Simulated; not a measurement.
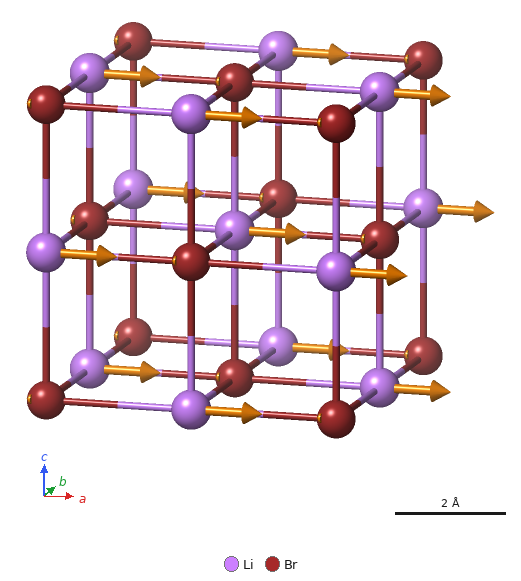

One vibrational mode of crystalline LiBr (a generated structure) at the zone centre. Displacements are drawn as orange arrows; their common scale and sign are arbitrary. The picture is a ball-and-stick view of the conventional cell (4 times the calculation's cell), seen slightly off an axis. Lengths and directions refer to the drawn axes.

All numbers below come from DFT PBE, scalar-relativistic, plane waves, PAW.

Input file:
```yaml
crystal:
  lattice:
    - [0.0, 2.755456645, 2.755456645]
    - [2.755456645, 0.0, 2.755456645]
    - [2.755456645, 2.755456645, 0.0]
  atoms:
    - { symbol: Li, position: [0.5, 0.5, 0.5] }
    - { symbol: Br, position: [0.0, 0.0, 0.0] }
basis:
  ecutwfc: 420
kpoints:
  mp_grid: { grid: [8, 8, 8] }
hamiltonian:
  xc: pbe
scf:
  occupations: { method: fixed }
output:
  eigenvalues: true
phonons:
  method: dfpt
  dielectric: true
  rigid_motions: translations
  eigenvectors: true
  qmesh: [4, 4, 4]
  temperatures: { t_max: 1000, t_step: 100 }
  qpath:
    path:
      - [[0.0, 0.0, 0.0], [0.5, 0.0, 0.5], [0.625, 0.25, 0.625]]
      - [[0.375, 0.375, 0.75], [0.0, 0.0, 0.0], [0.5, 0.5, 0.5], [0.5, 0.25, 0.75], [0.5, 0.0, 0.5]]
    npoints: 8
```

Launched with:
```bash
dft run input.yaml --threads 1 --pin off --max-ram 2560MiB --backend cpu --events-out ev --progress --plain --runs-dir out
```

Frequencies are those without the non-analytic (LO–TO) term.

**Describe the mode and give its frequency.**

This is the T₁u mode (triply degenerate; one member of the set is drawn) at 141 cm⁻¹, the only optical level, infrared-active by symmetry. The Li sublattice moves against the Br sublattice, along a; it stretches short Br–Li bonds (2.76 Å); the kinetic energy is shared as Li 92 %, Br 8 %. Its infrared intensity is 17 (D/Å)²/amu for the set. The value is the transverse one; the longitudinal partner lies at 321 cm⁻¹.

Timing: the PBE phonon run behind this needed 2.8 min (wall time) on one thread of Arm Neoverse V1, with a peak memory of 0.67 GiB. The host was shared with other jobs. The program was a development build.
